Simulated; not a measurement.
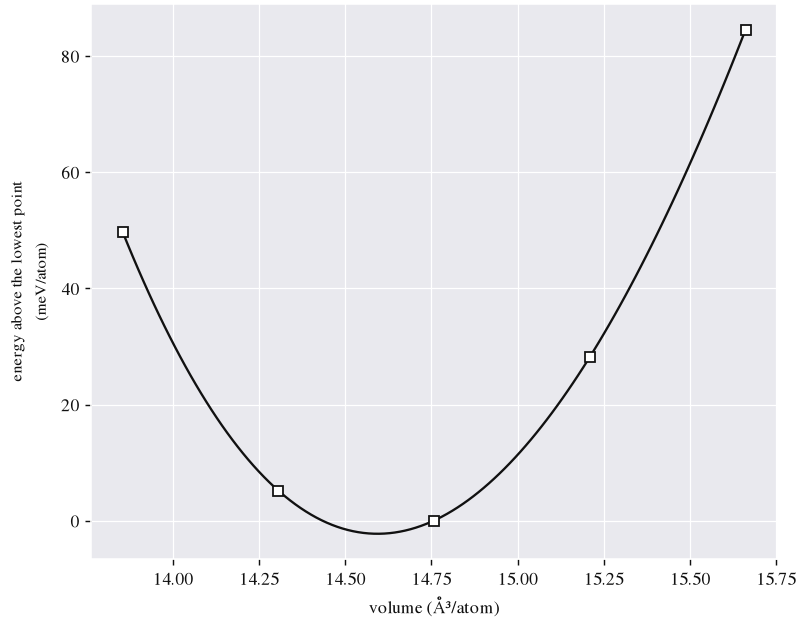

The picture above shows the energy above the lowest point against volume.

Computed with a development build: equation of state of a cubic crystal from periodic Kohn-Sham density functional theory without spin, third-order Birch-Murnaghan fit to the free energies; pressure corrected for the finite basis. Level: HSE06.

**For which of these solids was it computed?**
A. MnAl, Pm-3m (No. 221)
B. Re, Fm-3m (No. 225)
C. Mo, Im-3m (No. 229)

B, Re: energy above the lowest point from 0.0 meV/atom to 84.5 meV/atom, V0 14.59 Å³/atom, B0 405 GPa. The others give: Mo, energy above the lowest point from 0.0 meV/atom to 60.3 meV/atom, V0 15.34 Å³/atom, B0 296 GPa; MnAl, energy above the lowest point from 0.0 meV/atom to 96.6 meV/atom, V0 11.72 Å³/atom, B0 204 GPa.

For MnAl, limits of the calculation: coarse k-mesh, values are not converged in k; cubic model structure, not the ambient form; no spin polarisation, a magnetic state may lie lower.

For Mo, limits of the calculation: coarse k-mesh, values are not converged in k; pseudopotentials made with PBE, not this functional.

For Re, limits of the calculation: coarse k-mesh, values are not converged in k; cubic model structure, not the ambient form; pseudopotentials made with PBE, not this functional.
